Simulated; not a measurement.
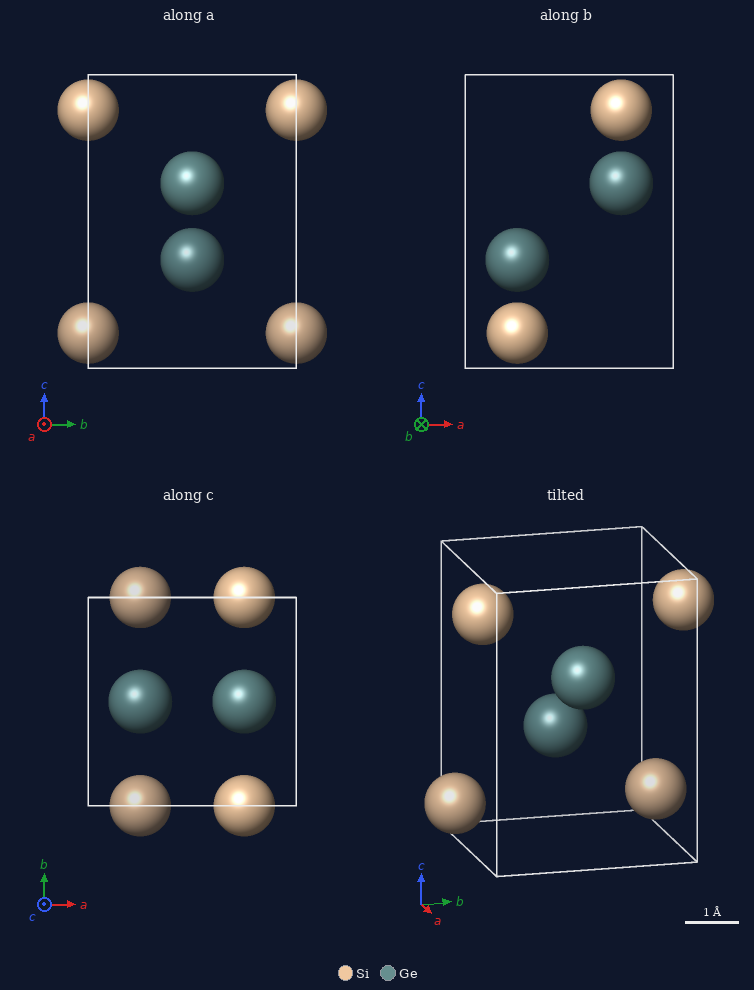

A spheres-only rendering, viewed along the a axis, along the b axis, along the c axis and slightly off an axis. The conventional unit cell is drawn as a box.

Lattice parameters: a = 3.9253 Å, b = 3.9306 Å, c = 5.5369 Å, α = 90.000°, β = 90.000°, γ = 90.000°.

Q: Put the structure into a CIF with its space group and independent sites, with free fractional coordinates to two decimals.

A:
```cif
data_structure
_symmetry_space_group_name_H-M 'P m m a'
_symmetry_Int_Tables_number 51
_cell_length_a 3.9253
_cell_length_b 3.9306
_cell_length_c 5.5369
_cell_angle_alpha 90.000
_cell_angle_beta 90.000
_cell_angle_gamma 90.000
_cell_volume 85.43
loop_
_atom_site_label
_atom_site_type_symbol
_atom_site_symmetry_multiplicity
_atom_site_Wyckoff_symbol
_atom_site_fract_x
_atom_site_fract_y
_atom_site_fract_z
_atom_site_occupancy
Si1 Si 2 e 0.75 0.00 0.88 1
Ge1 Ge 2 f 0.25 0.50 0.37 1
```

The model was built from a structure type filled with these elements by a generator (whether the compound takes this form wasn't checked). Earlier steps of the study may have refined or changed the cell and positions. It went into a calculation with the program.
